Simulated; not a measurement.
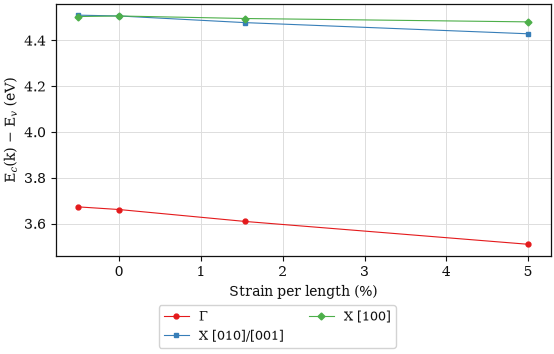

Lowest conduction level at each named k point, counted from the valence-band top at Γ.

System: rocksalt NaI, space group Fm-3m (No. 225), 2 atoms in the primitive cell, relaxed with r2SCAN; unstrained, cubic a = 6.459 Å. The cell is strained along x with the other two lengths held; symmetry fixes the atoms. Points keep the names of the unstrained cell; those that the strain makes unlike carry their directions on the cubic axes x, y, z. Method: PBE, built-in PAW set, no spin polarisation, no spin-orbit coupling, 8×8×8 k mesh, 420 eV cutoff, Fermi-Dirac smearing of 0.02 eV.

> How does the strain split the X points of the conduction band?

Unstrained, the X points are equivalent. At +5 % the lowest conduction level is 4.43 eV at X [010]/[001] and 4.48 eV at X [100] above the valence top, a splitting of 0.05 eV, or 10 meV for each 1 % of strain on average.

> Which of these conduction levels is lowest, and does that change?

The lowest is the one at Γ, over the whole range, so among these points the gap stays direct.

The values:
| strain | Γ (eV) | X [010]/[001] (eV) | X [100] (eV) |
| --- | --- | --- | --- |
| −0.5 % | 3.67 | 4.51 | 4.50 |
| 0 % | 3.66 | 4.51 | 4.51 |
| +1.54 % | 3.61 | 4.48 | 4.50 |
| +5 % | 3.51 | 4.43 | 4.48 |

The strain splits the threefold valence top at Γ, and levels count from its highest part. Spin-orbit coupling is left out, which matters for I. LDA, GGA and most meta-GGA functionals understate gaps.

Cost: 4 timed runs behind this (PBE single point; inputs of 2 atoms) needed 1.6 to 4.9 s of wall time each, on 2 to 4 threads of AMD EPYC (Zen 3), where recorded. Some hosts were shared with other jobs. The program was a development build.
